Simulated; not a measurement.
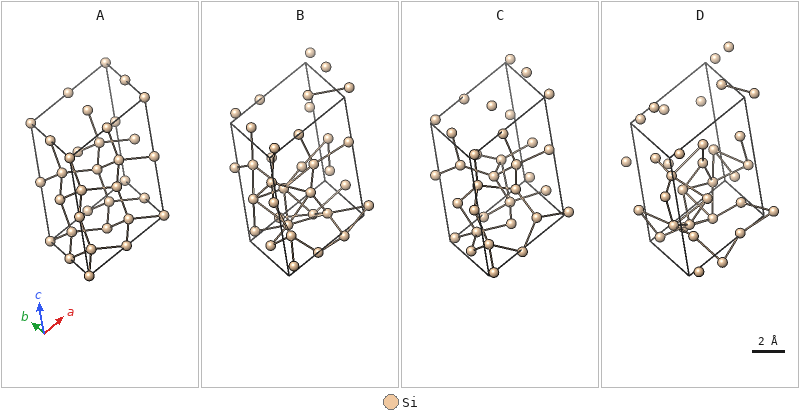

Molecular dynamics of a 16-atom cell of Si, 165 fs long. The cell was cut from the diamond crystal. 4 frames in shuffled order; frame A is the first. A ball-and-stick model of the reduced simulation cell, seen slightly off an axis. Atoms are followed out of the cell. Bonds to atoms that aren't drawn are left out. Lengths and directions refer to the drawn axes.

All numbers below come from DFT PBE, scalar-relativistic, plane waves, PAW. Run with plane-wave cutoff 420 eV; k-point mesh 2 × 2 × 2; Fermi-Dirac smearing 0.3 eV; constant energy (NVE); velocities drawn for 7000 K; time step 1.5 fs.

Q: Put the frames in order of time.

A: A, C, B, D, at 0 fs, 34 fs, 93 fs, 165 fs; the root-mean-square distance from the start grows as 0.00, 0.55, 1.09, 1.62 Å. Root-mean-square distances from the starting positions over the second half, with the common drift of all atoms taken out: Si 1.33 Å. That is a large part of the typical shortest distance between atoms in the first frame, about 2.4 Å and still growing: the atoms leave their places as in a liquid, so the crystal loses its order. Bond changes: 11 Si–Si bonds break between 19.5 fs and 162 fs; 17 Si–Si bonds form between 27 fs and 160 fs.

Limits of the set-up: the k-point mesh may be coarse for a cell with partly filled bands.

The run took 9.5 min on 1 thread of Arm Neoverse V1 (shared host), peak memory 0.61 GiB.
